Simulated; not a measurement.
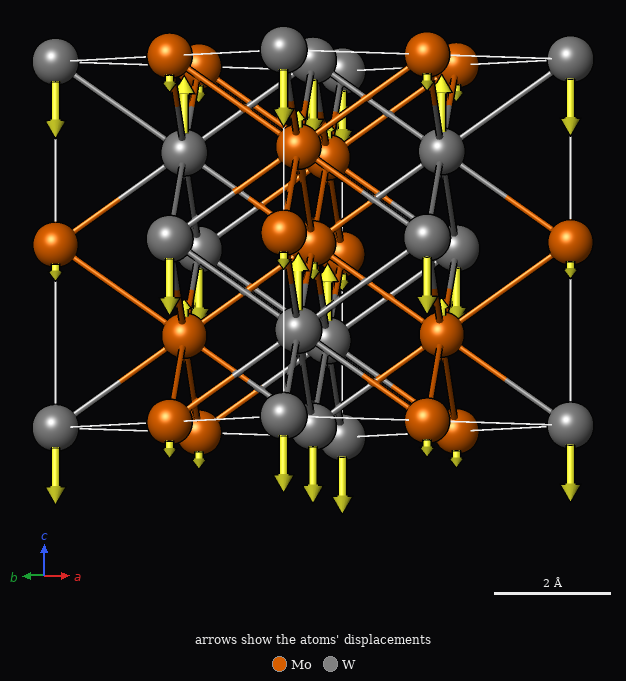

Lattice vibrations of crystalline MoW (a generated structure), space group Fd-3m (No. 227), at the zone centre. The optical levels lie at 163 (×3), 197 (×3), 205 (×3) cm⁻¹. One mode is drawn. The yellow arrows are the displacements of the atoms (eigenvector over the root of the mass), of arbitrary overall length and sign. Style: ball-and-stick. Shown: the conventional cell (4 times the calculation's cell), from a free direction. Lengths and directions refer to the drawn axes.

These are results of an electronic-structure code, DFT PBE, scalar-relativistic, plane waves, PAW, not measurements. Set-up: plane-wave cutoff 420 eV; k-point mesh 12 × 12 × 12; occupations fermi dirac; smearing width 0.15 eV; no spin polarisation.

The frequencies depend somewhat on the k-mesh and the smearing.

Question: To which level does it belong?

Answer: The level at 163 cm⁻¹. This is the T₂g mode (triply degenerate; one member of the set is drawn), the lowest optical level, Raman-active by symmetry. All motion is along c; atoms of one kind move against one another, with no net shift of any sublattice; the kinetic energy is shared as W 95 %, Mo 5 %.

The PBE phonon run behind this took 33 min of wall time on one thread of Intel Xeon at 2.5 GHz (Skylake/Cascade Lake), with a peak memory of 1.9 GiB. Command: `dft run input.yaml --threads 1 --pin off --max-ram 2560MiB --backend cpu --events-out ev --progress --plain --runs-dir out`. The host was shared, and the program was a development build.
